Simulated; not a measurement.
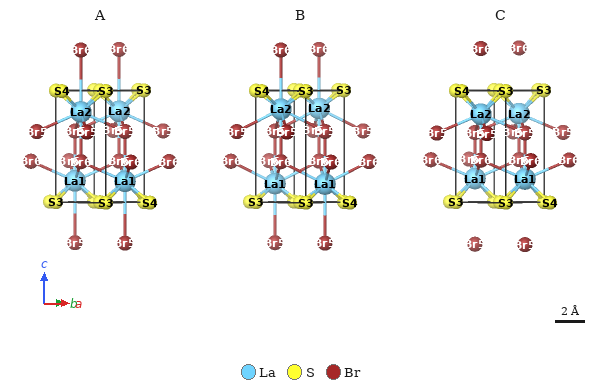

3 geometries from one relaxation of solid LaSBr (a generated structure, set up in P4/nmm), in shuffled order. Style: ball-and-stick. Shown: the cell of the calculation, from a free direction.

The start is a swapped structure.

All numbers below come from DFT, PAW plane waves, PBE, spin-orbit. Set-up: plane-wave cutoff 420 eV; k-point mesh 4 × 4 × 4; occupations fermi dirac; smearing width 0.1 eV; spin-orbit; potentials kind: paw_fr; atoms relaxed in a fixed cell; at most 80 steps.

Question: Put them in the order of the run, from the start to the converged end.

Answer: B, A, C. They are steps 0, 1, 5, at +303 meV per atom, +66.7 meV per atom relative to the last. The largest moves, 0.36 Å, are those of La1 and La2. La1 goes along +c. By element the largest moves are La 0.36 Å, Br 0.11 Å. S stays in place. The lattice vectors keep their values. Near-neighbour distances that change, for instance: La1–Br5 4.161 → 4.623 Å, La1–Br5 (another image) 3.705 → 3.243 Å, La1–S3 2.563 → 2.760 Å, La1–Br6 3.509 → 3.404 Å. Bond angles that change, for instance: La1–S3–La1 119.6° → 106.8°, La1–Br6–La1 126.4° → 134.0°, La1–S3–La2 104.7° → 110.8°. The space group stays P4/nmm (No. 129). The energy falls by 303 meV per atom in 4 accepted moves (5 points after the start). Largest force component: 5 eV/Å at the start, 0.002 eV/Å at the end. 1 step only repeated the SCF at the same geometry.

The run behind this (6 atoms in its input) took 2.5 min on 2 threads of Arm Neoverse V1, with a peak memory of 0.92 GiB. Command: `dft run input.yaml --threads 2 --pin off --max-ram 2560MiB --backend cpu --events-out ev --progress --plain --runs-dir out`. The host was shared, and the program was a development build.
